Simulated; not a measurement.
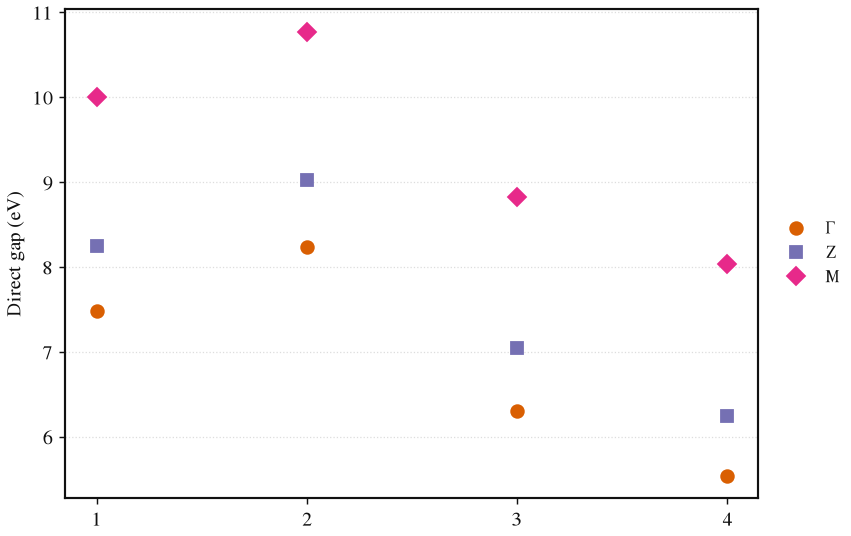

Direct gap at each named k point, by several methods on one cell of SiO2, space group P4_2/nmc, 6 atoms in the cell, relaxed with r2SCAN; a = 2.825 Å, c = 8.189 Å (tetragonal axes). All runs are without spin-orbit coupling and carry no moments. The cell is at 7 GPa in PBE. The smallest gap is indirect or lies off these points.

Which column is which method? They are PBE0, HSE06, PBE and r2SCAN.

Answer. 1 is HSE06; 2 is PBE0; 3 is r2SCAN; 4 is PBE.

```csv
method,program,Γ (eV),Z (eV),M (eV)
PBE,unnamed code,5.54,6.25,8.04
r2SCAN,unnamed code,6.30,7.05,8.82
HSE06,unnamed code,7.48,8.25,10.00
PBE0,unnamed code,8.24,9.02,10.77
```

Does PBE0 open these direct gaps by one amount over PBE?

Answer. The shifts are +2.70 eV at Γ, +2.77 eV at Z and +2.73 eV at M, and at points that aren't plotted +2.94 eV (X), +2.95 eV (R) and +2.78 eV (A): over the named points that both runs hold, a spread of 0.25 eV on a mean of 2.81 eV, so one shift describes them only roughly.

Settings. PBE: built-in PAW set, 10×10×4 k mesh, 420 eV cutoff, Fermi-Dirac smearing of 0.02 eV. r2SCAN: built-in PAW set, 10×10×4 k mesh, 500 eV cutoff, fixed occupations. HSE06: built-in PAW set, 6×6×2 k mesh, 420 eV cutoff, fixed occupations. PBE0: built-in PAW set, 6×6×2 k mesh, 420 eV cutoff, fixed occupations.

The usual form of SiO2 is α-quartz. r2SCAN, HSE06 and PBE0: the PAW data sets were made with another functional. LDA, GGA and most meta-GGA functionals understate gaps. Over all k points computed the smallest gap is 5.18 eV in PBE, 5.93 eV in r2SCAN, 7.09 eV in HSE06 and 7.86 eV in PBE0.

Wall time of the runs with 6 atoms in the input: PBE band structure, 2.7 s on 2 threads; r2SCAN single point, 4.9 s on 2 threads; HSE06 single point, 75 s on one NVIDIA H100 GPU, with 2 threads; PBE0 single point, 1.8 min on one NVIDIA H100 GPU, with 2 threads. They ran on 2 threads of AMD EPYC 7R13 (Zen 3), plus one NVIDIA H100 GPU for 2 of the runs. This isn't a like-for-like benchmark. The hosts were shared with other jobs. The program was a development build.
